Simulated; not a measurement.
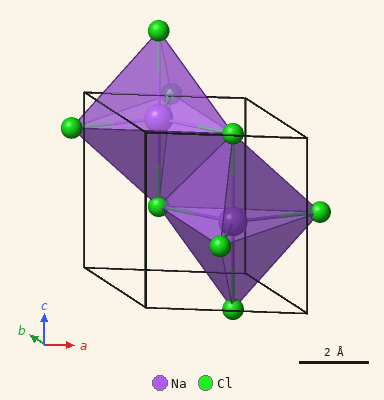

Crystal structure, polyhedral style, seen from a general direction. The simulation cell is outlined; an atom on or near a face, edge or corner is repeated at each equivalent position. A few atoms beyond the faces are included.

The program read this input:
```yaml
crystal:
  lattice:
    - [4.7210773642, 0.0, 0.0]
    - [-2.3605386821, 4.0885729306, 0.0]
    - [0.0, 0.0, 5.2737459728]
  atoms:
    - { symbol: Na, position: [0.3333333333, 0.6666666667, -0.0625] }
    - { symbol: Na, position: [0.6666666667, 0.3333333333, 0.4375] }
    - { symbol: Cl, position: [0.3333333333, 0.6666666667, 0.4375] }
    - { symbol: Cl, position: [0.6666666667, 0.3333333333, 0.9375] }
kpoints:
  mp_grid: { grid: [6, 6, 4] }
  band_path:
    path:
      - [0.0, 0.0, 0.0]
      - [0.5, 0.0, 0.0]
      - [0.3333333333, 0.3333333333, 0.0]
      - [0.0, 0.0, 0.5]
      - [0.5, 0.0, 0.5]
      - [0.3333333333, 0.3333333333, 0.5]
    npoints: 1
hamiltonian:
  xc: hse06
scf:
  occupations: { method: fixed }
  n_extra_bands: 5
output:
  forces: true
  stress: true
  eigenvalues: true
  write_density: true
  write_potential: true
  elf: true
  volumetric_format: npy
```
Run as:
```sh
dft run input.yaml --threads 4 --pin off --max-ram 3686MiB --backend cpu --events-out ev --progress --plain --runs-dir out
```

Theory: DFT, HSE06, plane waves, PAW. Numerical settings: wavefunction cutoff 420 eV, Brillouin-zone sampling on a 6×6×4 mesh, no spin polarisation.

### Does it come out as a metal, or with a gap?

An insulator at this level, with a gap of 6.32 eV, direct.

### Which way would the volume go on relaxing?

The computed pressure is 2.1 GPa (compressed: it would expand). The stress isn't hydrostatic: its largest component is 4.3 GPa in size.

Starting structure: a structure type filled with these elements by a generator (whether the compound takes this form wasn't checked). The cell was then strained or its atoms displaced on purpose. It went into a calculation with the program.

The HSE06 single point behind this (4 atoms in its input) took 19 s on 4 threads of AMD EPYC 9R45 (Zen 5), with a peak memory of 2 GiB. The host was shared with other jobs. The program was a development build.
